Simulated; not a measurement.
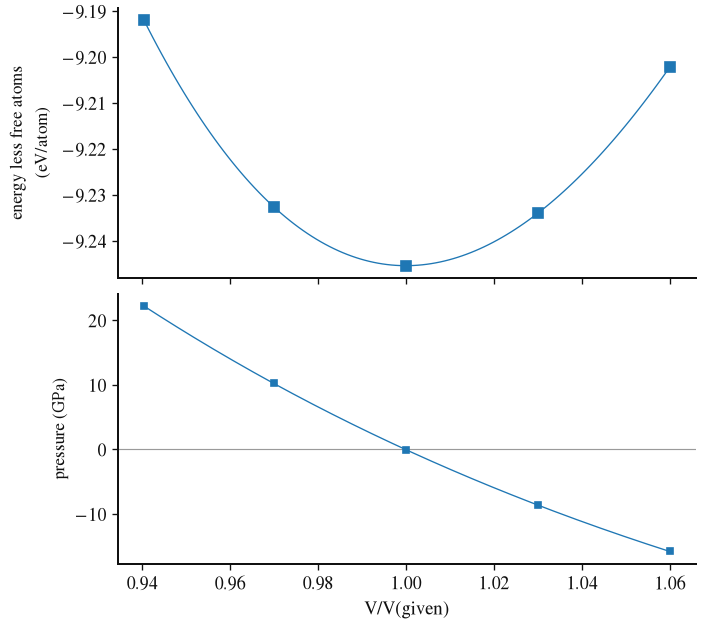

The picture above shows the energy less free atoms and pressure against V/V(given) for Ru, space group P6_3/mmc (No. 194).

Structure:
```yaml
crystal:
  lattice:
    - [2.72245, 0.00000, 0.00000]
    - [-1.36123, 2.35771, 0.00000]
    - [0.00000, 0.00000, 4.28845]
  atoms:
    - { symbol: Ru, position: [0.33333, 0.66667, 0.25000] }
    - { symbol: Ru, position: [0.66667, 0.33333, 0.75000] }
```

Computed with an electronic-structure code: periodic Kohn-Sham DFT of a crystal at fixed atoms, scaled to the stated factor times the given cell; pressure positive in compression, energy less spherical unpolarised free atoms. Level: PBE.

```
           setting              value
            method  all-electron LAPW
        relativity             scalar
            k mesh            16×16×9
       occupations        Fermi–Dirac
    smearing width            0.05 eV
basis error target     0.5 (meV/atom)
           nucleus           Gaussian
```

V(given) is 13.76 Å³/atom.

Question: Give the fitted equation-of-state parameters.

Answer: A third-order Birch–Murnaghan fit gives V0 = 13.76 Å³/atom, B0 = 312 GPa and B′ = 4.7.

Question: How does the pressure vary with V/V(given)?

Answer: It falls from 22.2 GPa at V/V(given) 0.941 to −15.8 GPa at 1.060, and changes sign near 1.000.

Note: the atomic fractions, and in a volume scan the shape, are frozen while scaling, which makes layered, chain and framework solids too stiff.

Time and hardware: 5 timed runs behind this (inputs of 2 atoms) took 36 to 67 s of wall time each (median 43 s), on one thread of Arm Neoverse V2. Launch command: `dft run input.yaml --threads 1 --pin off --max-ram 2048MiB --backend cpu --events-out ev --progress --plain --runs-dir out`. The hosts were shared, and the program was a development build.
